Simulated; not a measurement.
The input:

```
crystal:
  lattice:
    - [0.0, 3.3399999803, 3.3399999803]
    - [3.3399999803, 0.0, 3.3399999803]
    - [3.3399999803, 3.3399999803, 0.0]
  atoms:
    - { symbol: Cd, position: [0.0, 0.0, 0.0] }
    - { symbol: Cd, position: [0.25, 0.25, 0.25] }
kpoints:
  mp_grid: { grid: [9, 9, 9] }
  band_path:
    path:
      - [0.0, 0.0, 0.0]
      - [0.5, 0.0, 0.5]
      - [0.625, 0.25, 0.625]
      - [0.375, 0.375, 0.75]
      - [0.0, 0.0, 0.0]
      - [0.5, 0.5, 0.5]
      - [0.5, 0.25, 0.75]
      - [0.5, 0.0, 0.5]
    npoints: 14
scf:
  occupations: { method: fermi_dirac, width: 0.08 }
hamiltonian:
  xc: pbe
  pseudopotentials: { kind: paw }
output:
  forces: true
  stress: true
  eigenvalues: true
  efg: { contact_densities: true }
  populations: true
  bader: true
  dos: { projected: true, de: 0.2, e_range: [-14, 8] }
  write_density: true
  write_potential: true
  elf: true
  volumetric_format: npy
```

Run as:
```bash
dft run input.yaml --threads 1 --pin off --max-ram 2048MiB --backend cpu --events-out ev --progress --plain --runs-dir out
```

What will the band structure and density of states look like? The path is Γ–X–U–K–Γ–L–W–X.

A metal: 2 bands cross the Fermi level along this path. At W the nearest levels lie 2.73 eV below and 0.10 eV above the Fermi level. The density of states at the Fermi level isn't well fixed here: it changes fast, and within 0.3 eV it runs from 0.54 to 1.5 per eV and cell.

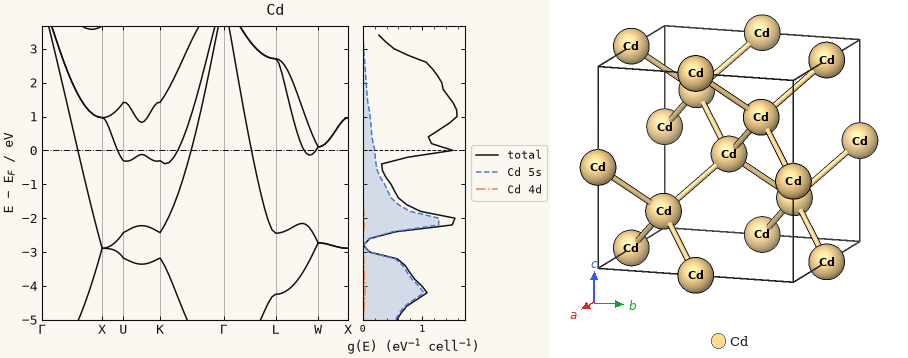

Band structure and density of states, beside the structure. Energies are counted from the Fermi level. The path runs straight from each named point to the next. The partial curves are projected on Löwdin-orthogonalised atomic shells; they sum to less than the total at higher energies, where shells without a projector contribute.

Run time: the run behind this (2 atoms in its input) needed 19 s of wall time on one thread of Arm Neoverse V1. The host was shared with other jobs. The program was a development build.
